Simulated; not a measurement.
Cd$_{48}$Se$_{48}$H: several calculations on one system

Part 1: Relaxation

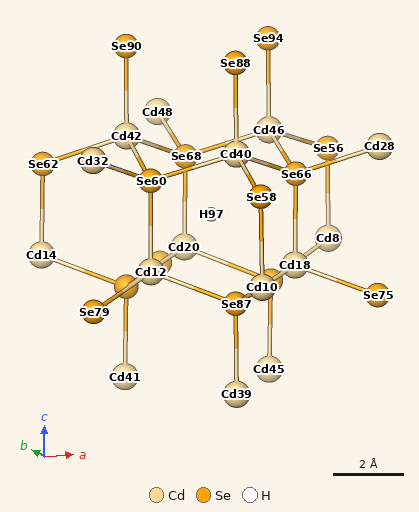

Starting structure of a defect cell of composition Cd48Se48H (cell charge −1). A ball-and-stick model of the atoms within 5.8 Å of the atom that moves most (axes of the cell of the calculation (origin shifted)), seen slightly off an axis.

Level of theory: DFT, PBEsol, PAW, plane waves.

Set-up: plane-wave cutoff 420 eV; k-point mesh 1 × 1 × 1; mesh shifted by (0.25, 0.25, 0.25); no spin polarisation; atoms relaxed in a fixed cell; force threshold 0.03 eV/Å; at most 80 steps.

```
CELL_PARAMETERS angstrom
12.90667 0.00000 0.00000
0.00000 14.90334 0.00000
0.00000 0.00000 14.04153
ATOMIC_POSITIONS crystal
Cd 0.00021 0.16457 0.00163
Cd 0.00128 0.16532 0.49991
Cd 0.33459 0.16545 0.99942
Cd 0.33197 0.16913 0.49922
Cd 0.16708 0.41495 0.99953
Cd 0.16547 0.41876 0.50225
Cd 0.00159 0.66615 0.99955
Cd 0.00042 0.66628 0.50214
Cd 0.66889 0.16573 0.00142
Cd 0.66822 0.16559 0.50043
Cd 0.50245 0.41791 0.99870
Cd 0.49906 0.41803 0.49757
Cd 0.33162 0.66743 0.00122
Cd 0.33320 0.66661 0.49792
Cd 0.16484 0.91798 0.00157
Cd 0.16919 0.91846 0.50100
Cd 0.83413 0.41496 0.00117
Cd 0.83347 0.41596 0.49665
Cd 0.66381 0.66755 0.99816
Cd 0.66596 0.66791 0.49922
Cd 0.50049 0.91671 0.00233
Cd 0.49914 0.91566 0.49895
Cd 0.83394 0.91605 0.00413
Cd 0.83364 0.91670 0.49959
Cd 0.16645 0.08319 0.25057
Cd 0.16809 0.08196 0.74978
Cd 0.99911 0.33176 0.24853
Cd 0.00111 0.33358 0.74881
Cd 0.50140 0.08055 0.24845
Cd 0.50047 0.08317 0.74914
Cd 0.33201 0.33354 0.25053
Cd 0.33397 0.33332 0.74993
Cd 0.16577 0.58303 0.24941
Cd 0.16734 0.58298 0.74818
Cd 0.99866 0.83279 0.24948
Cd 0.00202 0.83335 0.75096
Cd 0.83332 0.08217 0.24738
Cd 0.83437 0.08596 0.74976
Cd 0.66809 0.33290 0.25033
Cd 0.66753 0.33301 0.74809
Cd 0.49859 0.58622 0.25183
Cd 0.50116 0.58290 0.75101
Cd 0.33266 0.83481 0.24980
Cd 0.33214 0.83498 0.74852
Cd 0.83306 0.58264 0.25269
Cd 0.83255 0.58260 0.74864
Cd 0.66792 0.83292 0.24868
Cd 0.66368 0.83609 0.75112
Se 0.00033 0.16655 0.18876
Se 0.99907 0.16772 0.68647
Se 0.33478 0.16794 0.18666
Se 0.33510 0.16925 0.68924
Se 0.16744 0.41761 0.18766
Se 0.16573 0.41717 0.69007
Se 0.99940 0.66834 0.18769
Se 0.99844 0.66563 0.68936
Se 0.66419 0.16987 0.18608
Se 0.66455 0.16646 0.68825
Se 0.49941 0.41622 0.18698
Se 0.49780 0.41716 0.68629
Se 0.33404 0.66828 0.18741
Se 0.33575 0.66645 0.68622
Se 0.16497 0.91703 0.18836
Se 0.16701 0.91603 0.68993
Se 0.83272 0.41549 0.18460
Se 0.83547 0.41598 0.68588
Se 0.66618 0.66670 0.18789
Se 0.66746 0.66443 0.68717
Se 0.49940 0.91669 0.18844
Se 0.50197 0.91840 0.68733
Se 0.83410 0.91763 0.18838
Se 0.83407 0.91650 0.68718
Se 0.16716 0.08415 0.43737
Se 0.16819 0.08449 0.93802
Se 0.99676 0.33404 0.44084
Se 0.00037 0.33303 0.93484
Se 0.50075 0.08233 0.44064
Se 0.49786 0.08292 0.93540
Se 0.33493 0.33238 0.43647
Se 0.33528 0.33451 0.94145
Se 0.16656 0.58197 0.43929
Se 0.16768 0.58206 0.93990
Se 0.99984 0.83190 0.43676
Se 0.00239 0.83452 0.93818
Se 0.83182 0.08470 0.43686
Se 0.83475 0.08302 0.93939
Se 0.66523 0.33146 0.43841
Se 0.66534 0.33355 0.93709
Se 0.50091 0.58441 0.43826
Se 0.49965 0.58167 0.93755
Se 0.33270 0.83386 0.43753
Se 0.33381 0.83226 0.94020
Se 0.83688 0.58277 0.43588
Se 0.83076 0.58428 0.93796
Se 0.66845 0.83415 0.43769
Se 0.66711 0.83411 0.93660
H 0.66791 0.49938 0.59515
```

> Predict the outcome.

After 6 geometry steps the energy has fallen by 1.310 eV per cell of the calculation. Largest force component: 0.67 eV/Å at the start, 0.015 eV/Å at the end. The largest move is that of H97, 0.68 Å along −c. By element the largest moves are H 0.68 Å, Cd 0.50 Å, Se 0.26 Å. The cell doesn't change. Among the contacts that change: Cd12–H97 2.845 → 2.076 Å, Cd20–H97 2.850 → 2.107 Å, Cd18–H97 2.833 → 2.165 Å, Cd18–Se75 2.559 → 2.833 Å. New near contacts form: Cd12–H97 (2.85 → 2.08 Å), Cd20–H97 (2.85 → 2.11 Å). Among the angles between lasting bonds that change: Cd12–Se89–Cd20 110.8° → 82.5°, Cd12–Se87–Cd18 109.8° → 84.1°, Cd18–Se93–Cd20 108.9° → 84.7°. The run took 26 s on 1 × NVIDIA GB300 Max-Q with 8 threads of Arm Neoverse-V2, peak memory 2.9 GiB.

The end point in the same view:

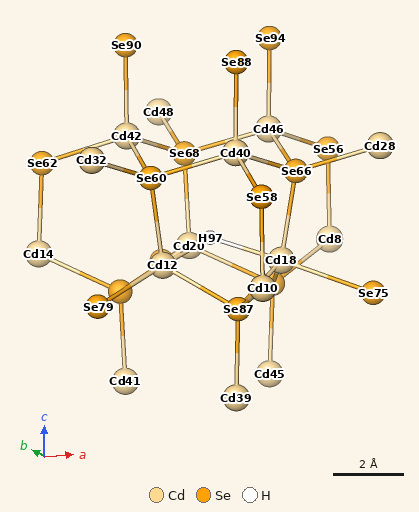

Limits of the set-up: the cell is charged, on a uniform background, and energies carry no finite-size correction.

Part 2: Relaxation

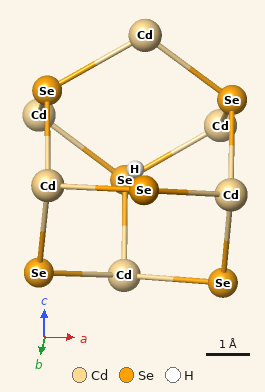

Starting structure of a defect cell of composition Cd₄₈Se₄₈H. Style: ball-and-stick. Shown: the atoms within 4.2 Å of the atom that moves most (axes of the cell of the calculation (origin shifted)), from a free direction.

All numbers below come from DFT, PBEsol, PAW, plane waves.

Set-up: plane-wave cutoff 420 eV; k-point mesh 1 × 1 × 1; mesh shifted by (0.25, 0.25, 0.25); collinear spin; atoms relaxed in a fixed cell; force threshold 0.03 eV/Å; at most 80 steps.

```xyz
97
Lattice="12.9067 0.0000 0.0000 0.0000 14.9033 0.0000 0.0000 0.0000 14.0415" Properties=species:S:1:pos:R:3 pbc="T T T"
Cd    0.0027    2.4527    0.0229
Cd    0.0166    2.4639    7.0195
Cd    4.3185    2.4658   14.0334
Cd    4.2847    2.5206    7.0098
Cd    2.1565    6.1842   14.0349
Cd    2.1357    6.2409    7.0524
Cd    0.0205    9.9279   14.0352
Cd    0.0054    9.9298    7.0508
Cd    8.6332    2.4699    0.0199
Cd    8.6245    2.4679    7.0267
Cd    6.4849    6.2283   14.0233
Cd    6.4413    6.2300    6.9867
Cd    4.2801    9.9469    0.0171
Cd    4.3005    9.9348    6.9916
Cd    2.1276   13.6809    0.0220
Cd    2.1836   13.6881    7.0348
Cd   10.7659    6.1843    0.0165
Cd   10.7574    6.1992    6.9738
Cd    8.5675    9.9487   14.0157
Cd    8.5953    9.9541    7.0098
Cd    6.4596   13.6620    0.0328
Cd    6.4422   13.6464    7.0061
Cd   10.7634   13.6522    0.0579
Cd   10.7595   13.6618    7.0150
Cd    2.1484    1.2398    3.5184
Cd    2.1695    1.2215   10.5280
Cd   12.8951    4.9443    3.4897
Cd    0.0143    4.9714   10.5144
Cd    6.4714    1.2005    3.4886
Cd    6.4593    1.2395   10.5190
Cd    4.2852    4.9709    3.5179
Cd    4.3104    4.9676   10.5302
Cd    2.1396    8.6891    3.5021
Cd    2.1598    8.6883   10.5056
Cd   12.8893   12.4114    3.5031
Cd    0.0261   12.4197   10.5447
Cd   10.7555    1.2246    3.4736
Cd   10.7690    1.2810   10.5278
Cd    8.6228    4.9613    3.5151
Cd    8.6157    4.9630   10.5043
Cd    6.4352    8.7367    3.5360
Cd    6.4682    8.6871   10.5453
Cd    4.2936   12.4414    3.5076
Cd    4.2869   12.4440   10.5103
Cd   10.7520    8.6832    3.5482
Cd   10.7454    8.6827   10.5120
Cd    8.6206   12.4132    3.4918
Cd    8.5659   12.4605   10.5469
Se    0.0043    2.4821    2.6505
Se   12.8946    2.4996    9.6391
Se    4.3209    2.5028    2.6210
Se    4.3250    2.5223    9.6779
Se    2.1611    6.2238    2.6350
Se    2.1391    6.2173    9.6896
Se   12.8990    9.9604    2.6355
Se   12.8866    9.9201    9.6797
Se    8.5725    2.5316    2.6128
Se    8.5772    2.4808    9.6641
Se    6.4457    6.2031    2.6254
Se    6.4250    6.2170    9.6366
Se    4.3114    9.9596    2.6316
Se    4.3334    9.9323    9.6356
Se    2.1292   13.6668    2.6449
Se    2.1556   13.6520    9.6876
Se   10.7476    6.1922    2.5920
Se   10.7832    6.1996    9.6307
Se    8.5982    9.9361    2.6382
Se    8.6147    9.9023    9.6490
Se    6.4456   13.6618    2.6459
Se    6.4787   13.6872    9.6512
Se   10.7654   13.6758    2.6452
Se   10.7651   13.6589    9.6491
Se    2.1574    1.2541    6.1413
Se    2.1708    1.2591   13.1712
Se   12.8649    4.9784    6.1900
Se    0.0047    4.9632   13.1266
Se    6.4630    1.2269    6.1873
Se    6.4257    1.2358   13.1345
Se    4.3229    4.9536    6.1287
Se    4.3274    4.9853   13.2194
Se    2.1497    8.6732    6.1682
Se    2.1642    8.6747   13.1976
Se   12.9046   12.3980    6.1328
Se    0.0308   12.4371   13.1734
Se   10.7361    1.2623    6.1342
Se   10.7738    1.2373   13.1905
Se    8.5860    4.9398    6.1560
Se    8.5874    4.9710   13.1582
Se    6.4651    8.7097    6.1539
Se    6.4488    8.6688   13.1646
Se    4.2940   12.4273    6.1436
Se    4.3084   12.4035   13.2018
Se   10.8013    8.6853    6.1205
Se   10.7224    8.7077   13.1704
Se    8.6275   12.4315    6.1458
Se    8.6102   12.4311   13.1513
H     8.6205    7.4424    8.3568
```

> Where does the relaxation end?

The atom that moves furthest is H97 (1.04 Å along [−2 1 −3]). By element the largest moves are H 1.04 Å, Se 0.24 Å, Cd 0.24 Å. The lattice vectors keep their values. Among the contacts that change: Cd12–H97 2.845 → 2.056 Å, Cd20–H97 2.850 → 2.103 Å, Cd12–Se89 2.616 → 2.675 Å, Cd20–Se89 2.611 → 2.664 Å. New near contacts form: Cd12–H97 (2.85 → 2.06 Å), Cd20–H97 (2.85 → 2.10 Å). After 12 geometry steps the energy has fallen by 0.490 eV per cell of the calculation. Largest force component: 0.46 eV/Å at the start, 0.011 eV/Å at the end. The run took 92 s on 1 × NVIDIA GB300 Max-Q with 8 threads of Arm Neoverse-V2, peak memory 3.4 GiB.

Step by step:

```
step  E − E(0), meV/atom  largest force component, eV/Å
   0                0.00                         0.4559
   1               -2.85                         0.2471
   2               -3.98                         0.0624
   3               -4.20                         0.0750
   4               -4.42                         0.0751
   5               -4.61                         0.0495
   6               -4.74                         0.0413
   7               -4.83                         0.0402
   8               -4.90                         0.0482
   9               -4.99                         0.0353
  10               -5.01                         0.0848
  11               -5.05                         0.0109
  12               -5.05                         0.0109
```

The end point in the same view:

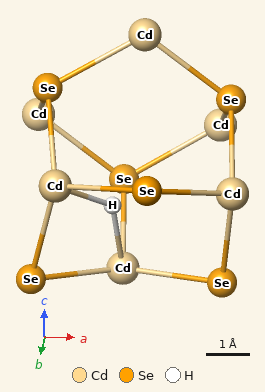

Part 3: Defect

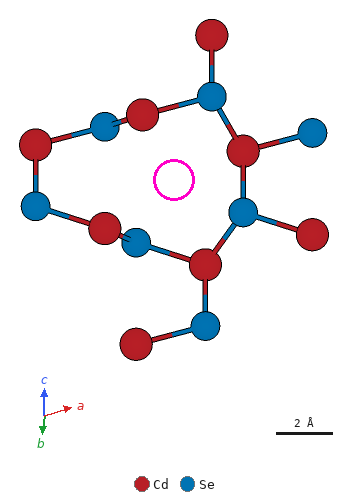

Perfect CdSe. A ball-and-stick model of the atoms within 6.0 Å of one point, in a slice 4.2 Å thick across the line of sight, seen from a free direction.

These are results of an electronic-structure code, DFT, PBEsol, PAW, plane waves, not measurements. Settings: plane-wave cutoff 420 eV; k-point mesh 1 × 1 × 1; mesh shifted by (0.25, 0.25, 0.25); no spin polarisation. Fermi-Dirac smearing of 0.01 eV. A uniform background neutralises the charged cell. The axes drawn are those of the host's conventional cell.

An extra hydrogen atom is put between the host's atoms (an interstitial) at the ringed place, in charge state +1. The supercell has 96 sites, and the atoms are relaxed at the host's cell.

How do the neighbours respond?

The H atom starts at a place that has, in the undisturbed host, about 6 Se at 2.81 to 3.32 Å, 6 Cd at 2.81 to 3.31 Å around it and ends with 1 Se at 1.49 Å. Of the host's atoms, a cadmium atom moves furthest from its site, by 0.63 Å. The H atom itself moves about 0.99 Å from where it was put, the exact value depending on how a shift of the host is counted.

The relaxed defect, seen from the same direction:

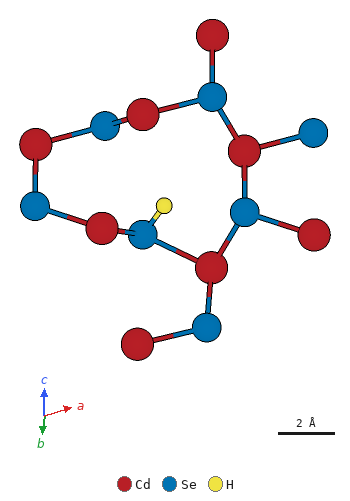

Limits of the set-up: the cell is charged, on a uniform background, and energies carry no finite-size correction.
